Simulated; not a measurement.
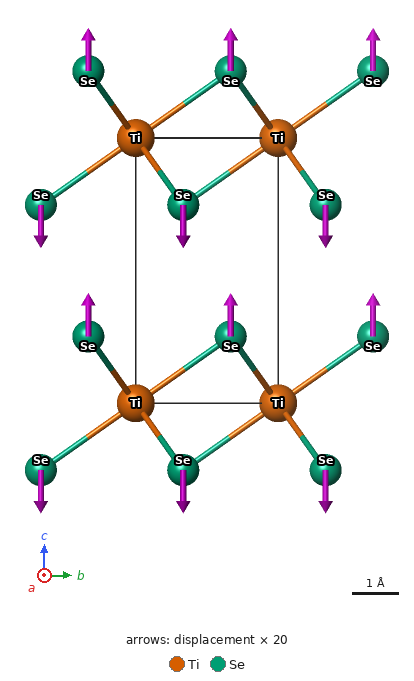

A relaxation of crystalline TiSe₂ (built on the CdI2 type). The starting structure is drawn; purple arrows show the displacements (the part carried along by the change of the cell is left out), 20 times their true length.

A ball-and-stick model of the cell of the calculation, seen along the a axis.

The calculation used DFT PBEsol, scalar-relativistic, plane waves, PAW. Settings: plane-wave cutoff 420 eV; k-point mesh 10 × 10 × 6; occupations gaussian; smearing width 0.05 eV; no spin polarisation; cell and atoms relaxed; force threshold 0.01 eV/Å; at most 60 steps.

Q: Which element moves most?

A: Selenium: up to 0.048 Å, against 0.000 Å for titanium.

Q: What did the optimiser do to the structure, and how much energy did it gain?

A: The largest moves relative to the cell, 0.048 Å, are those of Se atoms. Ti stays in place. The drawn cell changes as follows: a = b 3.609 → 3.477 Å (−3.6 %), c 5.822 → 5.935 Å (+1.9 %); the volume changes by −5.3 %. Near-neighbour distances that change, for instance: Se–Ti 2.548 → 2.532 Å. Among the angles between lasting bonds that change: Ti–Se–Ti 90.2° → 86.7°, Se–Ti–Se 89.8° → 93.3°, Se–Ti–Se 90.2° → 86.7°. The space group stays P-3m1 (No. 164). After 3 accepted moves (4 points after the start) the energy has fallen by 26.8 meV per atom. The largest force component goes from 0.24 to 0.0018 eV/Å. Pressure: −2.10 GPa at the start and 0.02 GPa at the end. The SCF was repeated once at an unchanged geometry on a basis and grid sized afresh for the cell, which shifted the energy by 0.1 meV per atom at most.

The PBEsol cell relaxation behind this (3 atoms in its input) took 9.8 s (wall time) on 4 threads (processor not recorded). Launch command: `dft run input.yaml --threads 4 --pin off --max-ram 4096MiB --backend cpu --events-out ev --progress --plain --runs-dir out`. The program was a development build.
